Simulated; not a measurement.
System: InSb (a slab or sheet, periodic in two directions).

Structure:
```xyz
2
Lattice="4.6449 0.0000 0.0000 -2.3225 4.0226 0.0000 0.0000 0.0000 28.0000" Properties=species:S:1:pos:R:3 pbc="T T T"
In    0.0000    2.6818   14.3873
Sb    2.3225    1.3409   13.6127
```

Method: a free-standing sheet in an external electric field along +c, atoms held, the sheet is isolated along c, plane waves with PAW datasets, Γ-centred k mesh. Level: PBE with D3(BJ), no spin polarisation.

wave cutoff 420 eV; k mesh 9×9×1; occupations Gaussian; smearing width 0.02 eV; cell kind slab; boundary isolated.

Predict the energy change against field along the normal. The field along the normal takes the values −0.20, 0.00, 0.10, 0.20, 0.35 V/Å.

A parabola through the points at small field, E = −pF − αF²/2, gives a polarisability α of 0.38 e·Å²/V per cell and a dipole p of 0.072 e·Å, which tilts the curve. The energy change falls from 6.96 meV/cell at field along the normal −0.20 V/Å to −48.32 meV/cell at 0.35 V/Å.

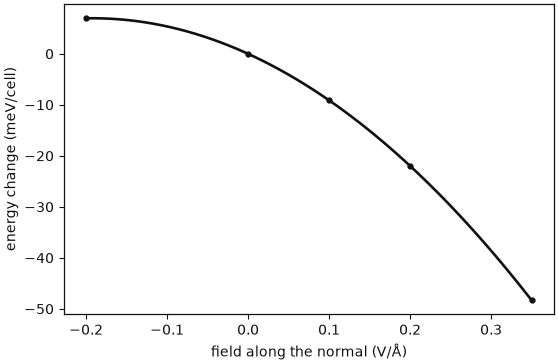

Note: odd k mesh can miss points on the zone edge.

Timing: 4 timed runs behind this (PBE+D3(BJ) single point; inputs of 2 atoms) took 30 s of wall time each, on one thread (processor not recorded). Launch command: `dft run input.yaml --threads 1 --pin off --max-ram 3072MiB --backend cpu --events-out ev --progress --plain --runs-dir out`. The program was a development build.
